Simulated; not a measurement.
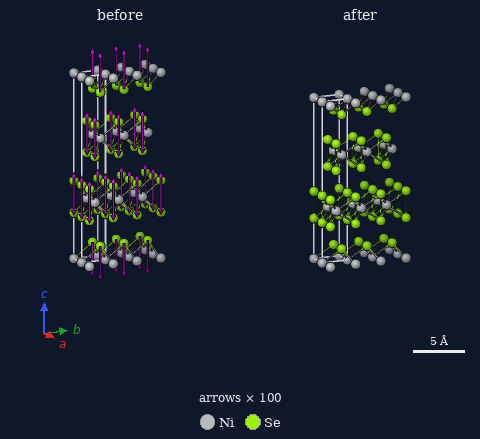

The structure of crystalline NiSe2 (built on the 3R (MoS2) bulk type) before (left) and after (right) a relaxation, at one scale. The purple arrows give the displacements (the part carried along by the change of the cell is left out), magnified 100 times.

The picture is a ball-and-stick view of the conventional cell (3 times the calculation's cell), repeated 2 × 3 × 1 with one cell outlined, seen slightly off an axis. Lengths and directions refer to the drawn axes.

The calculation used DFT, PBEsol, plane waves, PAW. Set-up: plane-wave cutoff 420 eV; k-point mesh 8 × 8 × 8; occupations fermi dirac; smearing width 0.03 eV; no spin polarisation; cell and atoms relaxed; force threshold 0.01 eV/Å; at most 120 steps.

### What changed between the two?

After 8 accepted moves (10 points after the start) the energy has fallen by 89.1 meV per atom. Largest force component: 0.94 eV/Å at the start, 0.00035 eV/Å at the end. The pressure goes from −4.85 to 0.00 GPa. At 2 points the geometry stayed and the basis and grid were re-selected for the new cell (energy shift of 0.1 meV per atom at most each time). A Se atom moves most relative to the cell: 0.041 Å along +c. By element the largest moves are Se 0.041 Å, Ni 0.006 Å. The volume changes by −2.6 %, with a = b 3.237 → 3.429 Å (+5.9 %), c 18.393 → 15.966 Å (−13.2 %). Near-neighbour distances that change, for instance: Se–Se 3.161 → 2.668 Å, Ni–Se 2.448 → 2.382 Å. Among the angles between lasting bonds that change: Se–Ni–Se 80.4° → 68.0°, Ni–Se–Ni 82.8° → 91.6°, Se–Ni–Se 82.8° → 91.6°. The space group stays R3m (No. 160).

The PBEsol relaxation behind this (3 atoms in its input) needed 2 min of wall time on 2 threads of Intel Xeon at 2.5 GHz (Skylake/Cascade Lake), with a peak memory of 0.42 GiB. Command: `dft run input.yaml --threads 2 --pin off --max-ram 2211MiB --backend cpu --events-out ev --progress --plain --runs-dir out`. The host was shared, so the time is rough. The program was a development build.
